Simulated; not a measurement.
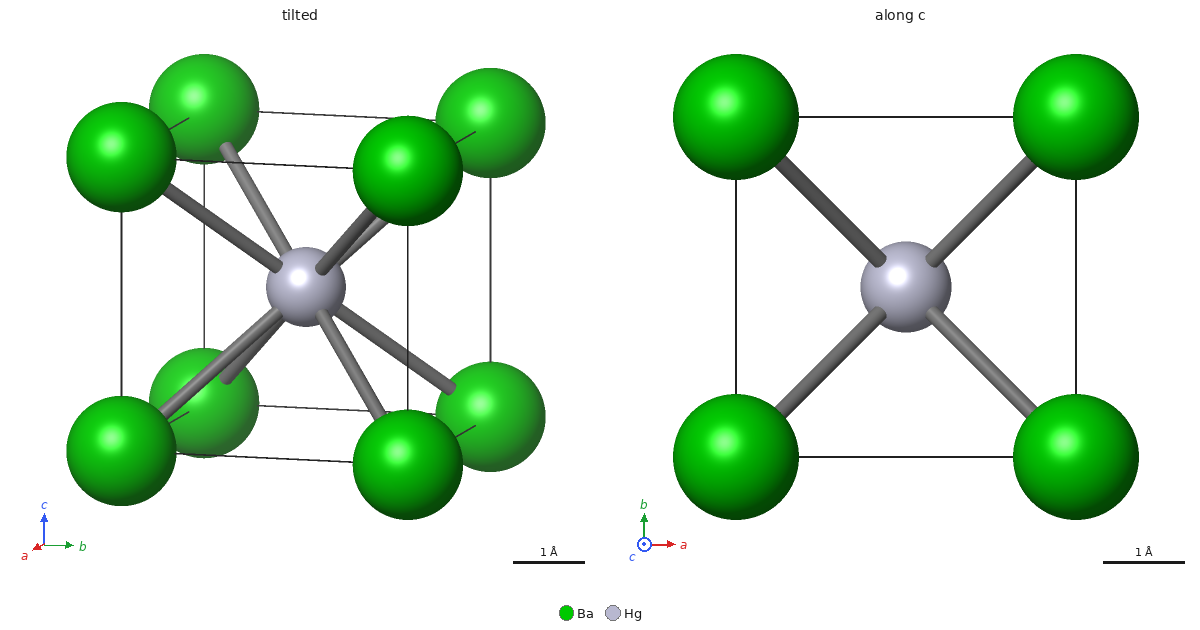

A ball-and-stick rendering, viewed slightly off an axis and along the c axis. One conventional unit cell is framed, with atoms on its boundary repeated.

BaHg, caesium chloride (CsCl, B2) type, space group Pm-3m (No. 221), a = 4.206 Å, b = 4.206 Å, c = 4.206 Å, α = 90.00°, β = 90.00°, γ = 90.00°. The model was built from a structure type filled with these elements by a generator (whether the compound takes this form wasn't checked). Earlier steps of the study, as a rule a relaxation of our own, may have changed the cell and positions, so they can lie some per cent off the listed ones. It was run through an electronic-structure code as a DFT input.

This one geometry was computed with an electronic-structure code (DFT, plane waves, PAW) at five levels of theory: r2SCAN, PBEsol, PBE with spin-orbit coupling, LDA and PBE.

### Which level gives the highest pressure at this volume, and what does that say about its equilibrium volume?

Highest: PBE with spin-orbit coupling (-0.3 GPa) and PBE (0.0 GPa), which points to the largest equilibrium volume. Lowest, with the smallest volume: LDA (-3.2 GPa). Levels within 0.5 GPa of each other can't be told apart.

### How does the band gap change with the level of theory?

All levels give a metal.

### Collect the results in a table.

| level | cutoff (eV) | k-mesh of the run's cell | gap (eV) | pressure (GPa) |
| --- | --- | --- | --- | --- |
| r2SCAN | 500 | 8×8×8 | metal | -0.8 |
| PBEsol | 420 | 8×8×8 | metal | -1.9 |
| PBE with spin-orbit coupling | 420 | 8×8×8 | metal | -0.3 |
| LDA | 420 | 8×8×8 | metal | -3.2 |
| PBE | 420 | 8×8×8 | metal | 0.0 |

Gaps are taken on the k-mesh, the band path or extra points of each run.

Wall times with 2 atoms in the input: PBE single point, 1.3 s; LDA single point, 1.7 s; PBEsol single point, 1.7 s; r2SCAN single point, 4.2 s; PBE single point with spin-orbit coupling, 14 s. They ran on 2 threads of Arm Neoverse V2. Launch command: `dft run input.yaml --threads 2 --pin off --max-ram 2662MiB --backend cpu --events-out ev --progress --plain --runs-dir out`. The times give a sense of scale, and aren't a controlled comparison. The hosts were shared, so the times are rough. The program was a development build.
